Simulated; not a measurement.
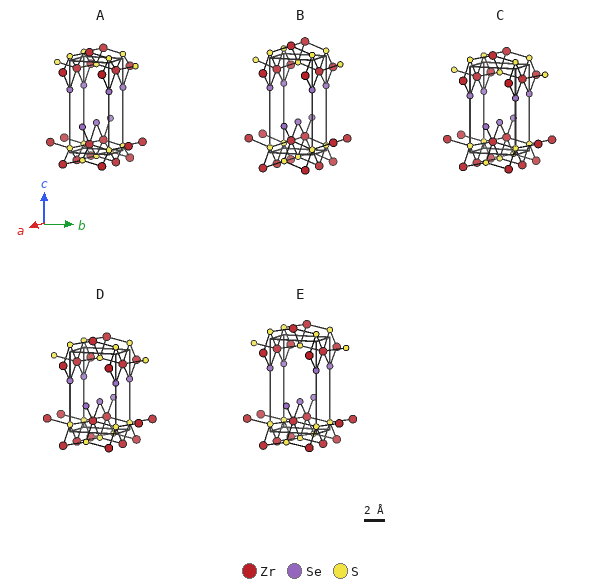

5 geometries from one relaxation of crystalline ZrSeS (built on the AlClO-59 type type), in shuffled order. The picture is a ball-and-stick view of the cell of the calculation, seen slightly off an axis.

Computed with an electronic-structure code, DFT, PBEsol, plane waves, PAW. Settings: plane-wave cutoff 420 eV; k-point mesh 6 × 6 × 2; occupations fermi dirac; smearing width 0.03 eV; no spin polarisation; cell and atoms relaxed; force threshold 0.01 eV/Å; at most 120 steps.

Order the frames from highest to lowest energy.

A, B, E, C, D. They are steps 0, 2, 4, 10, 17, at +5.125 eV per cell of the calculation, +0.392 eV per cell of the calculation, +79.9 meV per cell of the calculation, +33.4 meV per cell of the calculation relative to the last. The largest moves relative to the cell, 0.40 Å, are those of Se atoms. By element the largest moves are Se 0.40 Å, Zr 0.38 Å, S 0.32 Å. The drawn cell changes as follows: a 3.738 → 3.683 Å (−1.5 %), b 4.307 → 5.041 Å (+17.0 %), c 9.432 → 8.191 Å (−13.2 %); the volume changes by +0.1 %. Among the contacts that change: Zr–Zr 3.457 → 3.970 Å, S–Zr 2.215 → 2.572 Å, S–Zr 2.357 → 2.676 Å, Se–Zr 2.729 → 2.542 Å. Among the angles between lasting bonds that change: S–Zr–S 104.9° → 86.9°, Zr–S–Zr 104.9° → 86.9°, Se–Zr–Se 86.5° → 92.8°. The space group stays Pmmn (No. 59). The energy falls by 5.125 eV per cell of the calculation in 15 accepted moves (17 points after the start). Largest force component: 6.6 eV/Å at the start, 0.0065 eV/Å at the end. Pressure: 21.59 GPa at the start and 0.01 GPa at the end. At 2 points the geometry stayed and the basis and grid were re-selected for the new cell (energy shift of 6.9 meV per cell of the calculation at most each time).

Time and hardware: the PBEsol relaxation behind this (6 atoms in its input) took 3.7 min of wall time on 2 threads of Intel Xeon at 2.5 GHz (Skylake/Cascade Lake), with a peak memory of 0.56 GiB. The command was `dft run input.yaml --threads 2 --pin off --max-ram 2211MiB --backend cpu --events-out ev --progress --plain --runs-dir out`. The host was shared, and the program was a development build.
